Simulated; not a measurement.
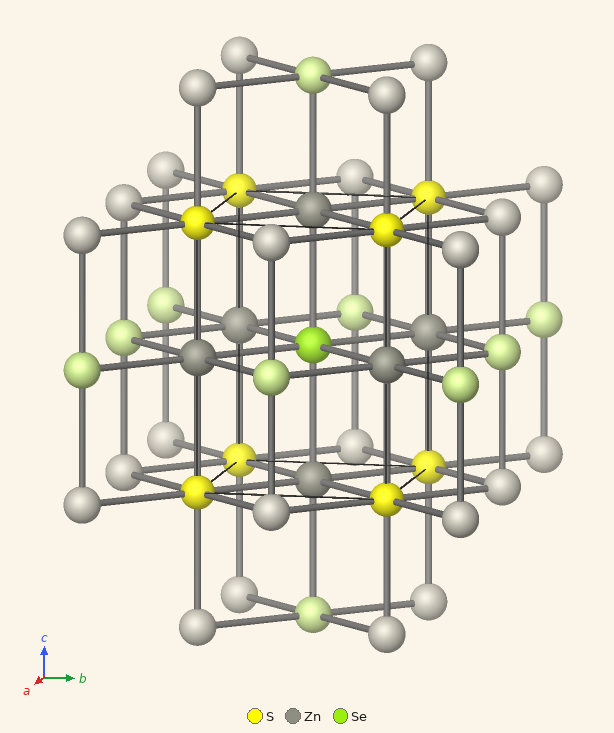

An orthographic ball-and-stick view of the structure, slightly off an axis. The conventional unit cell is drawn as a box. Atoms of adjacent cells appear where they bond to atoms in the box, in fainter colours.

Zn2SeS, space group P4/mmm (No. 123), a = 3.675 Å, b = 3.675 Å, c = 5.192 Å, α = 90.00°, β = 90.00°, γ = 90.00°. Provenance: a structure type filled with these elements by a generator (whether the compound takes this form wasn't checked). Earlier steps of the study may have refined or changed the cell and positions. It was run through an electronic-structure code as a DFT input.

This one geometry was computed with an electronic-structure code (DFT, plane waves, PAW) at three levels of theory: r2SCAN, PBE with spin-orbit coupling and PBE. It was relaxed beforehand with r2SCAN.

Which level gives the highest pressure at this volume, and what does that say about its equilibrium volume?

Answer. Highest: PBE with spin-orbit coupling (2.2 GPa) and PBE (2.2 GPa), which points to the largest equilibrium volume. Lowest, with the smallest volume: r2SCAN (0.0 GPa). Levels within 0.5 GPa of each other can't be told apart.

How does the band gap change with the level of theory?

Answer. All levels give a metal.

Collect the results in a table.

Answer.
| level | cutoff (eV) | k-mesh of the run's cell | gap (eV) | pressure (GPa) |
| --- | --- | --- | --- | --- |
| r2SCAN | 500 | 8×8×6 | metal | 0.0 |
| PBE with spin-orbit coupling | 420 | 8×8×6 | metal | 2.2 |
| PBE | 420 | 8×8×6 | metal | 2.2 |

Gaps are taken on the k-mesh, the band path or extra points of each run.

Run times: 3 timed runs behind this (inputs of 4 atoms) needed 5.1 to 29 s of wall time each, on 2 threads of Arm Neoverse V2. For example: PBE band structure, 5.1 s; r2SCAN single point, 9.7 s. Launch command: `dft run input.yaml --threads 2 --pin off --max-ram 2211MiB --backend cpu --events-out ev --progress --plain --runs-dir out`. This isn't a like-for-like benchmark. The hosts were shared with other jobs. The program was a development build.
